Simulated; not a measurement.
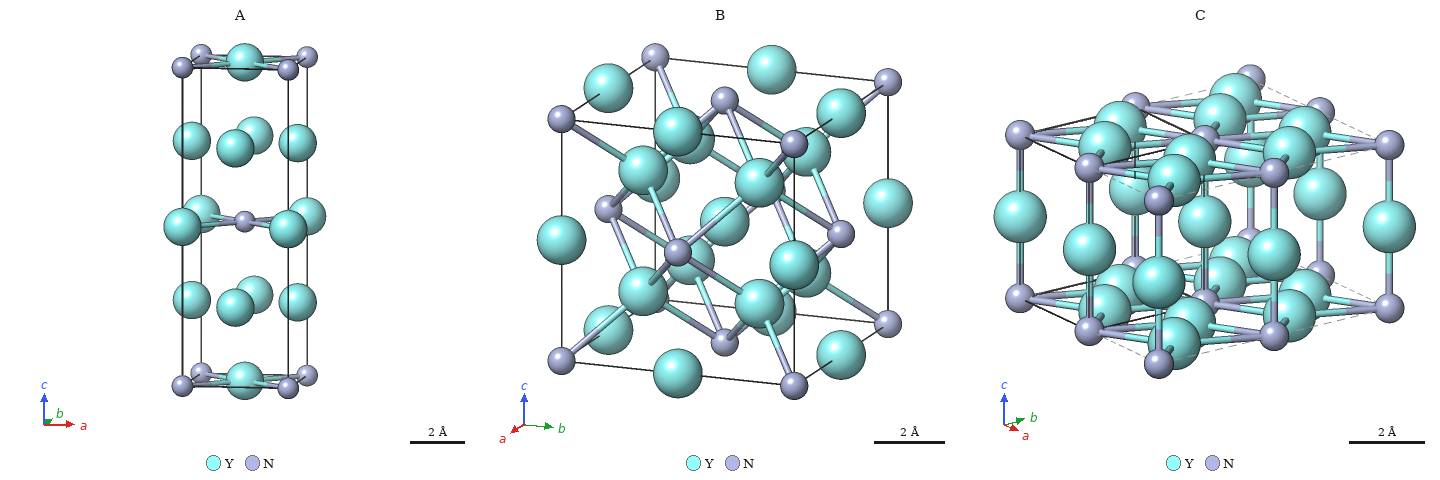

Three structures of Y$_{3}$N, each relaxed to rest (conventional cells in solid outline, small ones repeated, each panel with its own scale). Method: DFT PBE, scalar-relativistic, plane waves, PAW, without spin polarisation.

> What are the structures shown?

A: 8 atoms a cell on a body-centred tetragonal lattice, I4/mmm; B: D0₃ (BiF₃ or Fe₃Al type), Fm-3m; C: 4 atoms a cell on a primitive hexagonal lattice, P6/mmm.

> Rank them by energy, lowest first.

C, then A (+682 meV/atom) and B (+1055 meV/atom), energies at zero smearing.

> Collect the results in a table.

| panel | structure | E − E(lowest) (meV/atom) | volume (Å³/atom) | gap (eV) |
| --- | --- | --- | --- | --- |
| C | P6/mmm | 0 | 24.1 | metal |
| A | I4/mmm | 682 | 24.0 | metal |
| B | Fm-3m | 1055 | 23.5 | metal |

Some of these may be structure types tried for this composition rather than known phases, and the most stable form need not be among them. Gaps are taken on the k-mesh, the band path or extra points of each run.

Run times: 3 timed runs behind this (PBE cell relaxation; inputs of 4 atoms) took 60 s to 2 min of wall time each, on one thread of various Arm Neoverse and Intel Xeon processors. The hosts were shared, and the program was a development build.
